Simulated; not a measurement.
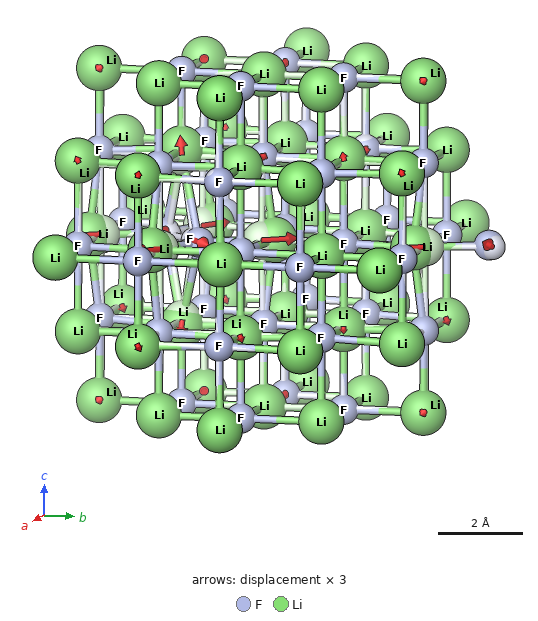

This is a relaxation of a defect cell of composition F33Li32 (cell charge +1). The starting structure is drawn faded, the final one solid; red arrows show the displacements, 3 times their true length.

Style: ball-and-stick. Shown: the atoms within 5.8 Å of the atom that moves most (axes of the cell of the calculation (origin shifted)), slightly off an axis.

Theory: DFT, PBEsol, PAW, plane waves. (plane-wave cutoff 420 eV; k-point mesh 1 × 1 × 1; mesh shifted by (0.25, 0.25, 0.25); no spin polarisation; atoms relaxed in a fixed cell; force threshold 0.03 eV/Å; at most 80 steps)

> Which element moves most?

Lithium: up to 0.32 Å, against 0.23 Å for fluorine.

> What did the optimiser do to the structure, and how much energy did it gain?

A Li atom moves most: 0.32 Å along [−2 3 0]. Largest moves by element: Li 0.32 Å, F 0.23 Å. The cell doesn't change. Near-neighbour distances that change, for instance: F–F 1.255 → 1.625 Å, F–Li 2.046 → 1.767 Å, F–Li 2.055 → 2.314 Å, F–Li 2.007 → 1.768 Å. Among the angles between lasting bonds that change: Li–F–Li 119.5° → 138.5°, F–Li–F 76.0° → 58.9°, Li–F–Li 87.9° → 104.2°. After 4 geometry steps the energy has fallen by 4.034 eV per cell of the calculation. Largest force component: 7.7 eV/Å at the start, 0.023 eV/Å at the end.

Limits of the set-up: the periodic images lie only 8.0 Å apart, so the values are limited by the cell's size; the cell is charged, on a uniform background, and energies carry no finite-size correction.

Time and hardware: the PBEsol relaxation behind this (65 atoms in its input) took 26 s on 7 threads of Arm Neoverse V2. Command: `dft run in.yaml --threads 7 --pin off --max-ram 13300MiB --runs-dir r --events-out ev --progress --plain`. The host was shared, and the program was a development build.
